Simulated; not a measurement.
# Band-structure calculation, with input and output: VPbO3 (part 1 of 2)

System: VPbO3 (10 atoms in the cell).
Method: DFT with PBE, PAW plane waves, Ueff = 4.86 eV on V d, spin-polarised.

The structure is a generated one, with these elements put on the sites of a known structure type; it need not be a known phase. Figures and captions count atoms from 1; the log counts them from 0 in places.

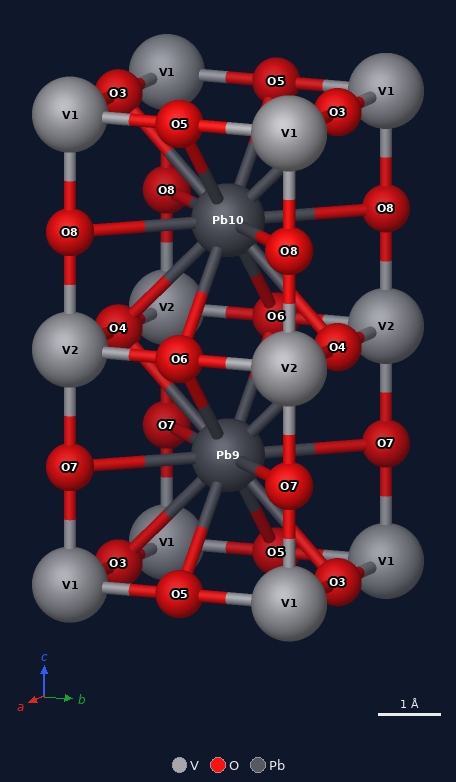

The input geometry (ball-and-stick view of the cell of the calculation, seen slightly off an axis; atoms are numbered from 1 in the order of the input).

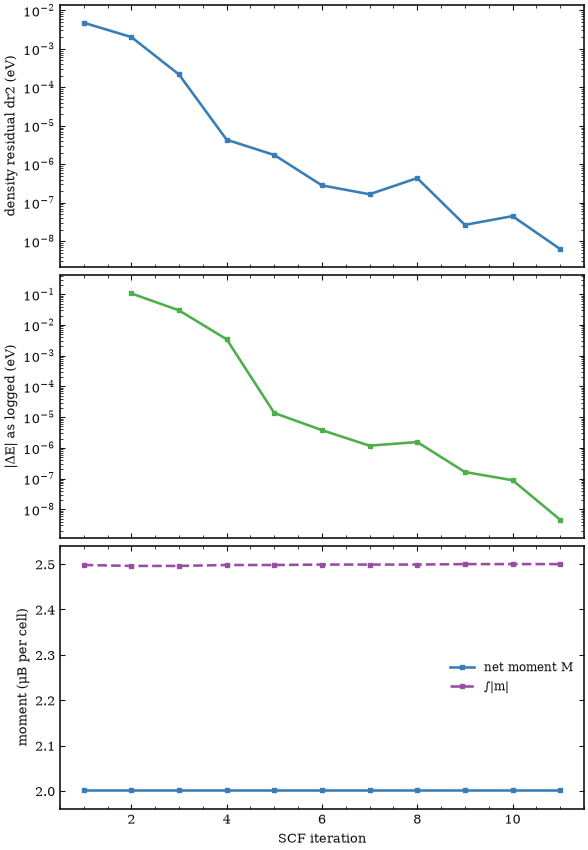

Convergence of the self-consistent field: density residual dr2, size of the energy change and magnetic moment against the SCF iteration. The residual comes down, with one marked jump up, by a factor of about 2.5, at step 8. The net moment stays at 2.0 μB per cell.

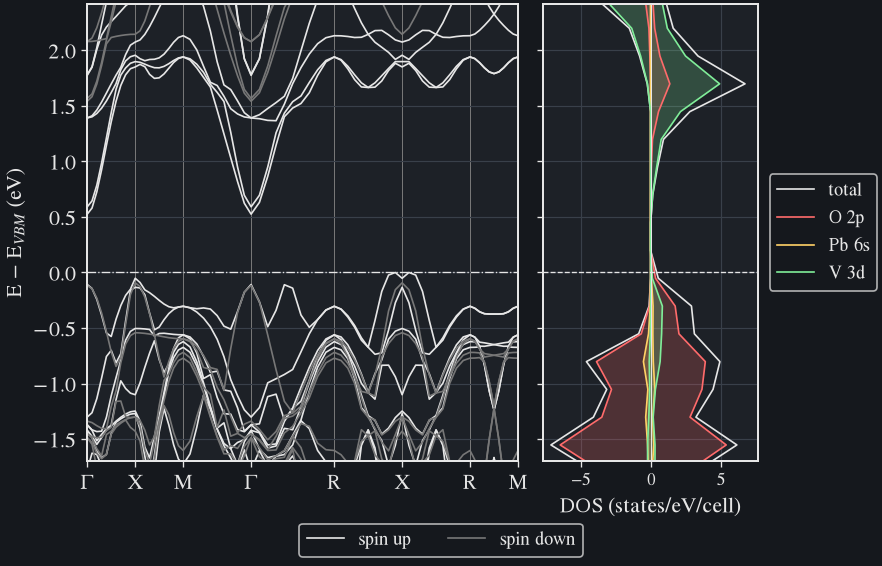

Band structure along Γ–X–M–Γ–R–X–R–M and density of states (projected on Löwdin-orthogonalised atomic shells), with energies from the valence-band top. There is a gap of 0.52 eV on this path, indirect, from between R and X to Γ.

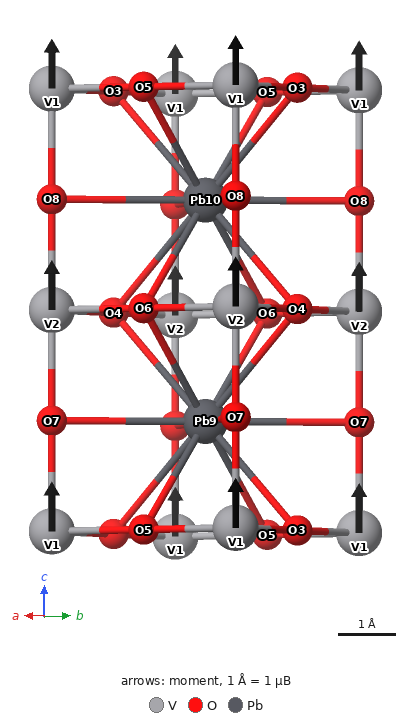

Magnetic moments of the sites as black arrows (ball-and-stick view of the cell of the calculation, seen at an oblique angle; atoms are numbered from 1 in the order of the input); small moments hardly show. The run is collinear, so the axis drawn is arbitrary. Site moments: V1, V2 (0.88 μB). They are counted near the atoms and needn't add up to the moment of the cell.

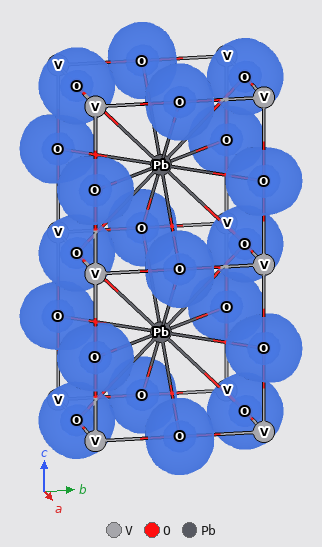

Isosurface of the ELF at 0.7 (blue), seen slightly off an axis. Core shells and regions of very low density are left out. Sticks mark near contacts. The outline is the calculation cell. Along the contacts the grid gives the following. V–O (1.94 Å): the ELF is about 0.20 at the midpoint. In a PAW calculation such maps are meaningful between the atoms, not at the nuclei.

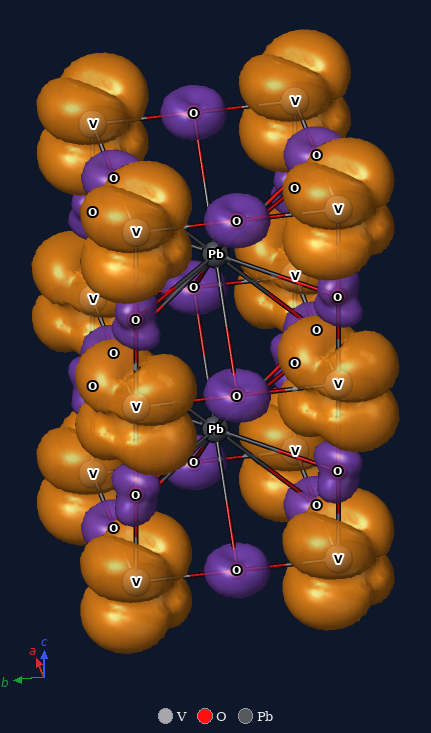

Isosurfaces of the spin density at +0.02 (orange) and −0.02 e/Å³ (purple), seen at an oblique angle. Sticks mark near contacts. The outline is the calculation cell. The cell of the calculation (10 atoms) carries 2.0 μB net.

These pictures come from the run below.

### Input file
```yaml
crystal:
  lattice:
    - [3.88644626, 0.0, 0.0]
    - [0.0, 3.88644626, 0.0]
    - [0.0, 0.0, 7.77289252]
  atoms:
    - { symbol: V, position: [0.0, 0.0, 0.0], spin: 1.0 }
    - { symbol: V, position: [0.0, 0.0, 0.5], spin: 1.0 }
    - { symbol: O, position: [0.5, 0.0, 0.0] }
    - { symbol: O, position: [0.5, 0.0, 0.5] }
    - { symbol: O, position: [0.0, 0.5, 0.0] }
    - { symbol: O, position: [0.0, 0.5, 0.5] }
    - { symbol: O, position: [0.0, 0.0, 0.25] }
    - { symbol: O, position: [0.0, 0.0, 0.75] }
    - { symbol: Pb, position: [0.5, 0.5, 0.25] }
    - { symbol: Pb, position: [0.5, 0.5, 0.75] }
  symmetry: { detect: false, time_reversal: true }
kpoints:
  mp_grid: { grid: [6, 6, 3], shift: [0, 0, 0] }
  band_path:
    path:
      - [0.0, 0.0, 0.0]
      - [0.0, 0.5, 0.0]
      - [0.5, 0.5, 0.0]
      - [0.0, 0.0, 0.0]
      - [0.5, 0.5, 1.0]
      - [0.0, 0.5, 0.0]
      - [0.5, 0.5, 1.0]
      - [0.5, 0.5, 0.0]
    npoints: 10
magnetization:
  spin_polarized: true
scf:
  occupations: { method: fermi_dirac }
  lower_state_search: "off"
  max_iter: 200
hamiltonian:
  pseudopotentials: { kind: paw }
  xc: pbe
  hubbard:
    projectors: all-electron-ortho-atomic
    sites: [{ species: V, l: d, u_eff: 4.86 }]
basis:
  ecutwfc: 420
  fft_grid_basis: typed
output:
  forces: true
  stress: true
  eigenvalues: true
  bader: true
  populations: true
  elf: true
  write_potential: true
  volumetric_format: npy
  dos:
    e_range: [-12, 8]
    de: 0.05
    projected: { site_lists: { O: [O], Pb: [Pb], V: [V] } }
  write_density: true
checkpoint:
  read: saved_state
```

Launch command:
```bash
dft run input.yaml --threads 2 --pin off --max-ram 5120MiB --backend cpu --events-out ev --progress --plain --runs-dir out
```

### What the program printed
```
Warning: checkpoint.read: basis.xc_grid differs: saved 1, current 2 (points along each axis for each point of the dense box; where the key is left out runs that use forces, runs that use the stress, dielectric runs by a finite field, finite-displacement phonons, runs of phonons.displacement_patterns under a GGA or a meta-GGA, phonons by method: dfpt, dielectric runs by the response, runs on support functions, runs on PAW files under a meta-GGA or a hybrid on one, runs at kind: all_electron or under a hybrid on a GGA, runs under a text's formulas of a gradient, and runs on PAW files that evaluate rPW86 or Becke's exchange or LYP's correlation can take a finer level, which can go by the root key accuracy; a number is taken as typed: the saved number, typed, holds this deck to the state's level, where the deck is accepted there); the SCF iterates at this deck's level from the saved density; a trajectory continued from that state goes on on another energy surface; basis.xc_grid: 1, typed and accepted, keeps it on the saved one
V: projections on atomic orbitals take those of the free atom [Ne] 3s2 3p6 3d3 4s2, of charge +0.00 (hamiltonian.pseudopotentials.projection_atoms); the dataset's partial waves leave at most 5.8e-7 of an orbital's norm unspanned inside its sphere
O: projections on atomic orbitals take those of the free atom [He] 2s2 2p4, of charge +0.00 (hamiltonian.pseudopotentials.projection_atoms); the dataset's partial waves leave at most 1.9e-8 of an orbital's norm unspanned inside its sphere
Pb: projections on atomic orbitals take those of the free atom [Xe 4f14] 5d10 6s2 6p2, of charge +0.00 (hamiltonian.pseudopotentials.projection_atoms); the dataset's partial waves leave at most 2.1e-5 of an orbital's norm unspanned inside its sphere
Engine: dft, x86_64-unknown-linux-gnu
Pseudopotentials: kind: paw
Pseudopotential: V, paw, valence charge 13, recommended cutoff 420 eV (normal), V.paw
Pseudopotential: O, paw, valence charge 6, recommended cutoff 420 eV (normal), O.paw
Pseudopotential: Pb, paw, valence charge 14, recommended cutoff 420 eV (normal), Pb.paw
Functional definition: PBE
  parameter kappa = 0.804
  parameter beta = 0.06672455060314922
  exchange = pbe_x(kappa = kappa, mu = beta*pi^2/3)
  correlation = pbe_c(beta = beta)
Crystal: 10 atoms, lattice volume = 117.405 Å³
Basis set: ecut = 420 eV, 2329 PW (Γ), exchange–correlation on 54×54×108 points (8 copies of the dense FFT grid, shifted against one another)
Bands: 56, of which v1, the nominal top of the filled ones, is band 45 counted from 1 (44 counted from 0)
Symmetry: 1 space group operations
k-points: 56 of 108 (time reversal used)
Non-local potential: V, projectors of the file, l = 0: 3, l = 1: 2, l = 2: 3, l = 3: 1
Non-local potential: O, projectors of the file, l = 0: 2, l = 1: 2, l = 2: 1
Non-local potential: Pb, projectors of the file, l = 0: 2, l = 1: 2, l = 2: 2, l = 3: 2
PAW form: soft (Blöchl's): semilocal exchange-correlation on the pseudo side does not see the compensation charge
PAW one-centre angular grid: V, 590 points (default); XC on 64 Gauss nodes
PAW one-centre angular grid: O, 110 points (default); XC on 64 Gauss nodes
PAW one-centre angular grid: Pb, 590 points (default); XC on 64 Gauss nodes
Initial density: read from a saved state, or passed on in memory by an earlier SCF of this step, an earlier step, the calling program or the single point that the run made first
Starting moments: Σ|m| = 2 μB on 2 of 10 sites; this step starts from the density that it was given
Initial wavefunctions: pseudopotential atomic-orbital guess
Functional: x = pbe(κ = 0.804, μ = 0.2195149727645171), c = pbe(β = 0.06672455060314922)
iter 1 solved again at ethr=5.51e-6 eV; its pass at ethr=3.10e-3 eV (dr2=4.96e-3 eV) is discarded
```

Run time: the run behind this (10 atoms in its input) needed 1.8 min on 2 threads of Intel Xeon Platinum 8488C (Sapphire Rapids), with a peak memory of 1.3 GiB. The host was shared, and the program was a development build.
